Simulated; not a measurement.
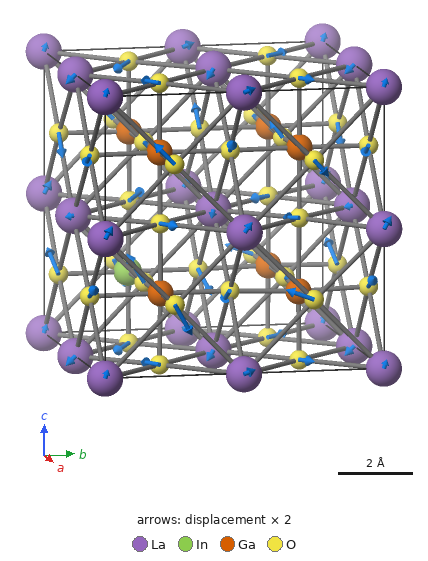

A relaxation of a defect cell of composition La8InGa7O24. The starting structure is drawn; blue arrows show the displacements, magnified 2 times.

The picture is a ball-and-stick view of the cell of the calculation, seen slightly off an axis.

Level of theory: DFT, PBEsol, PAW, plane waves.

Input file:
```yaml
crystal:
  lattice:
    - [7.729308, 0.000000, 0.000000]
    - [0.000000, 7.729308, 0.000000]
    - [0.000000, 0.000000, 7.729308]
  atoms:
    - { symbol: La, position: [0.995731, 0.000026, 0.998238] }
    - { symbol: La, position: [0.001675, 0.999966, 0.494797] }
    - { symbol: La, position: [0.001742, 0.496967, 0.997071] }
    - { symbol: La, position: [0.997622, 0.500404, 0.499124] }
    - { symbol: La, position: [0.497058, 0.003298, 0.997474] }
    - { symbol: La, position: [0.498469, 0.995457, 0.496699] }
    - { symbol: La, position: [0.496118, 0.498403, 0.999839] }
    - { symbol: La, position: [0.498546, 0.497961, 0.499598] }
    - { symbol: In, position: [0.250452, 0.244929, 0.249479] }
    - { symbol: Ga, position: [0.247959, 0.249737, 0.746213] }
    - { symbol: Ga, position: [0.249374, 0.748979, 0.253306] }
    - { symbol: Ga, position: [0.252196, 0.748855, 0.746836] }
    - { symbol: Ga, position: [0.752158, 0.252339, 0.253124] }
    - { symbol: Ga, position: [0.749435, 0.249552, 0.753055] }
    - { symbol: Ga, position: [0.749025, 0.747824, 0.242085] }
    - { symbol: Ga, position: [0.746023, 0.752275, 0.752777] }
    - { symbol: O, position: [0.250386, 0.248544, 0.995747] }
    - { symbol: O, position: [0.251565, 0.250753, 0.501480] }
    - { symbol: O, position: [0.244168, 0.748078, 0.996860] }
    - { symbol: O, position: [0.250231, 0.749089, 0.500107] }
    - { symbol: O, position: [0.749000, 0.249169, 0.999085] }
    - { symbol: O, position: [0.751203, 0.251734, 0.500338] }
    - { symbol: O, position: [0.754202, 0.749460, 0.999833] }
    - { symbol: O, position: [0.750464, 0.750247, 0.502787] }
    - { symbol: O, position: [0.997490, 0.250594, 0.250949] }
    - { symbol: O, position: [0.000996, 0.248380, 0.750821] }
    - { symbol: O, position: [0.003065, 0.748425, 0.253369] }
    - { symbol: O, position: [0.999813, 0.749903, 0.747404] }
    - { symbol: O, position: [0.501713, 0.248744, 0.251253] }
    - { symbol: O, position: [0.501708, 0.248087, 0.750325] }
    - { symbol: O, position: [0.497695, 0.754711, 0.252023] }
    - { symbol: O, position: [0.506359, 0.745021, 0.748781] }
    - { symbol: O, position: [0.250846, 0.996584, 0.249132] }
    - { symbol: O, position: [0.250490, 0.997843, 0.749904] }
    - { symbol: O, position: [0.251015, 0.497044, 0.249800] }
    - { symbol: O, position: [0.248454, 0.503633, 0.748026] }
    - { symbol: O, position: [0.741046, 0.000613, 0.249154] }
    - { symbol: O, position: [0.748164, 0.999501, 0.751005] }
    - { symbol: O, position: [0.748804, 0.501353, 0.252243] }
    - { symbol: O, position: [0.749482, 0.502718, 0.750868] }
  symmetry: { detect: false }
kpoints:
  mp_grid: { grid: [1, 1, 1], shift: [0.25, 0.25, 0.25] }
hamiltonian:
  xc: pbesol
scf:
  occupations: { method: fermi_dirac, width: 0.01 }
relax:
  f_tol: 0.03
  max_steps: 80
  escape_saddle: false
  adjacent_minimum: "off"
output:
  forces: true
  eigenvalues: true
  populations: true
```

Command:
```bash
dft run in.yaml --threads 8 --pin off --max-ram 13300MiB --runs-dir r --events-out ev --progress --plain
```

### What did the optimiser do to the structure, and how much energy did it gain?

O25 moves most: 0.52 Å roughly along [0 1 −2]. By element the largest moves are O 0.52 Å, La 0.21 Å, Ga 0.06 Å, In 0.04 Å. The cell doesn't change. Some distances before and after: La3–O17 2.717 → 3.336 Å, La4–O35 2.748 → 3.337 Å, La2–O25 2.703 → 3.254 Å, La7–O29 2.739 → 3.254 Å. Bond angles that change, for instance: In9–O29–Ga13 179.9° → 150.5°, In9–O33–Ga11 178.9° → 151.3°, In9–O17–Ga10 179.2° → 152.0°. The energy falls by 3.980 eV per cell of the calculation in 7 accepted moves (8 points after the start). The largest force component goes from 3.5 to 0.0096 eV/Å. The line search rejected the trial step at point 7 of the run, counted from 0. The run took 14 s on 8 threads of AMD EPYC 9R45 96-Core Processor, peak memory 1.1 GiB.

Limits of the set-up: the periodic images lie only 7.7 Å apart, so the values are limited by the cell's size.
